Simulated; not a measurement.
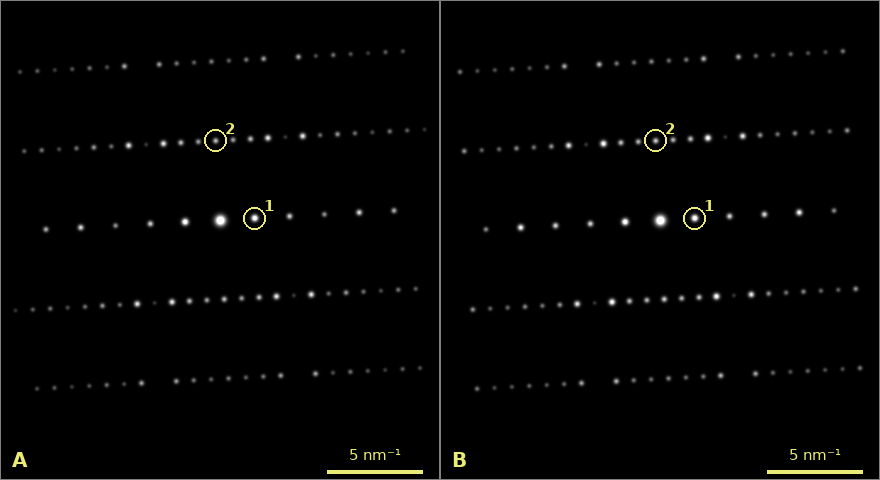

Kinematic electron diffraction patterns (300 kV, B = 0.5 Å², same scale) along [110] of the run's own cell, for the start and the end of one relaxation of LiNbO2 with DFT, PAW plane waves, r2scan. k mesh 11×11×3. The start is a generated model structure, and the relaxation ends in the nearest stationary point of its symmetry, not necessarily the ground state. Spot 1 is 0 0 -2 and spot 2 is -1 1 0 in both.

Start structure:

```
Nb O Li
1.0
     2.76548    0.00000    0.00000
    -1.38274    2.39498    0.00000
     0.00000    0.00000   10.90002
Nb O Li
2 4 2
Direct
  0.66670 0.33330 0.25000
  0.33340 0.66670 0.75000
  0.33330 0.66670 0.14180
  0.66660 0.33330 0.64180
  0.33330 0.66670 0.35820
  0.66670 0.33340 0.85820
  0.00000 0.00000 0.00000
  0.00000 0.00000 0.50000
```

Question: Which pattern belongs to the start structure, and which to the relaxed one?

Answer: A is the start: its cell gives d(1) = 5.450 Å, d(2) = 2.395 Å and an angle of 90.0°. The spot positions hardly differ, so the intensities decide: those computed from the start structure match A, and B is the relaxed structure.

Question: Name reflections whose intensity changes strongly on relaxation.

Answer: 0 0 6 goes from 7.9 to 29 % of the strongest spot; 1 -1 7 goes from 8.6 to 3.6 % of the strongest spot; 0 0 10 goes from 14 to 6.6 % of the strongest spot.

Question: Summarise the relaxation behind the change.

Answer: The cell was held fixed; with the mean shift removed, the atoms moved by up to 0.20 Å relative to the cell; the space group stayed P6_3/mmc (No. 194); the free energy fell by 280 meV an atom.

The run behind this (8 atoms in its input) took 61 s of wall time on 2 threads of Arm Neoverse V1. Launch command: `dft run input.yaml --threads 2 --pin off --max-ram 3584MiB --backend cpu --events-out ev --progress --plain --runs-dir out`. The host was shared with other jobs. The program was a development build.
